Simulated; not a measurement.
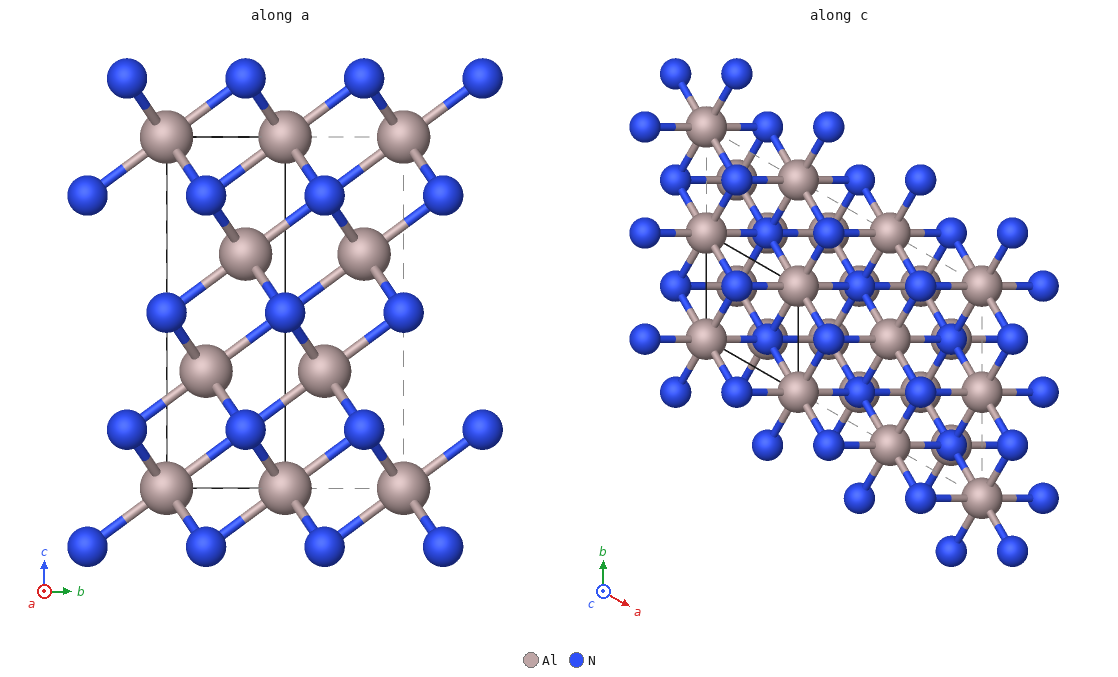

The image is a ball-and-stick drawing of a crystal, viewed along the a axis and along the c axis. A 3×2×1 array of cells is drawn; the conventional unit cell has the solid edges. Some atoms of the next cells are drawn as well.

AlN, space group R-3m (No. 166), a = 2.74 Å, b = 2.74 Å, c = 7.03 Å, α = 90.00°, β = 90.00°, γ = 120.00°.

Run with G0W0 on PBE, plane waves, PAW and these settings: E_cut = 420 eV, k-points about 0.47 Å⁻¹ apart, no spin polarisation.

### Classify it as metallic or gapped, with the value.

An insulator with a GW gap of 5.98 eV on the k-mesh; by the Kohn–Sham levels that the GW step starts from, with a gap of 4.49 eV, indirect; the smallest direct gap is 6.44 eV.

It goes back to a structure type filled with these elements by a generator (whether the compound takes this form wasn't checked). Earlier steps of the study, as a rule a relaxation of our own, may have changed the cell and positions, so they can lie some per cent off the listed ones. It was run through an electronic-structure code as a DFT input.

The run behind this (2 atoms in its input) needed 28 s of wall time on one NVIDIA H100 GPU, with 2 threads of AMD EPYC 7R13 (Zen 3). The host was shared with other jobs. The program was a development build.
